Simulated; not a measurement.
System: Cu₂S, space group Fm-3m (No. 225) (cell built by us, not taken from a database).

Input of the run:
```
crystal:
  lattice:
    - [0.0, 2.7884, 2.7884]
    - [2.7884, 0.0, 2.7884]
    - [2.7884, 2.7884, 0.0]
  atoms:
    - { symbol: S, position: [0.0, 0.0, 0.0] }
    - { symbol: Cu, position: [0.25, 0.25, 0.25] }
    - { symbol: Cu, position: [0.75, 0.75, 0.75] }
basis:
  ecutwfc: 420
kpoints:
  mp_grid: { grid: [14, 14, 14] }
hamiltonian:
  xc: pbe
scf:
  occupations: { method: fermi_dirac, width: 0.15 }
output:
  eigenvalues: true
phonons:
  method: dfpt
  eigenvectors: true
```

Command:
```bash
dft run input.yaml --threads 1 --pin off --max-ram 1228MiB --backend cpu --events-out ev --progress --plain --runs-dir out
```

How it was computed, with an electronic-structure code: harmonic phonon frequencies at the zone centre with atoms at rest in the given cell, without the long-range term of polar modes, the three translations left out, imaginary frequencies are negative; plane waves with PAW datasets, Γ-centred k mesh. Level: PBE, no spin polarisation.

| setting | value |
| --- | --- |
| wave cutoff | 420 eV |
| k mesh | 14×14×14 |
| occupations | Fermi–Dirac |
| smearing width | 0.15 eV |
| pressure | 0.1 GPa |
| phonon method | linear response |

What does the calculation give for the zone-centre optical phonon frequencies (the three acoustic modes are left out)?

No frequency is imaginary, so the structure is stable to these displacements (zone-boundary modes weren't tested here). The highest mode lies at 106.2 cm⁻¹. The optical modes lie at 15.0 (×3), 106.2 (×3) cm⁻¹.

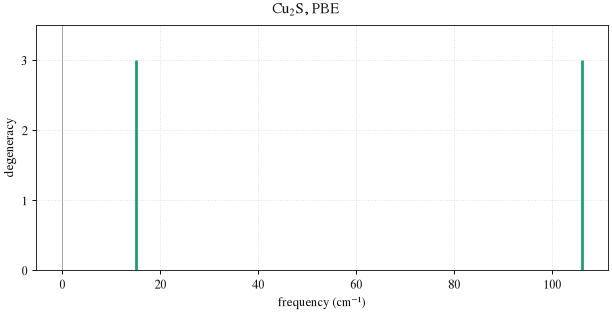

Caveats: metal sensitive to the k mesh.

Timing: the PBE phonon run behind this took 4.5 min on one thread of Arm Neoverse N1, with a peak memory of 0.93 GiB. The host was shared with other jobs. The program was a development build.
